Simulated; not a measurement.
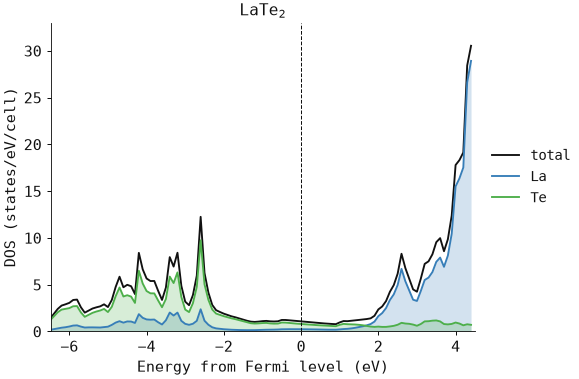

Density of states of LaTe$_{2}$, space group P4/nmm (No. 129), 6 atoms in the cell, UAs2 type. Method: DFT PBE0 form with exact-exchange fraction 0.3, scalar-relativistic, plane waves, PAW, no spin polarisation, 4×4×2 k mesh. Energies are counted from the Fermi level. The partial curves are projected on Löwdin-orthogonalised atomic shells.

It is a metal. The density of states at the Fermi level is about 1.1 per eV and cell (mean within 0.25 eV), or 0.18 per atom. By projected weight, the states within 0.3 eV of the Fermi level are Te (75 %) and La (25 %).

Timing: the run behind this (6 atoms in its input) took 40 s of wall time on 8 threads of Arm Neoverse V2, with a peak memory of 3.4 GiB. The host was shared, and the program was a development build.
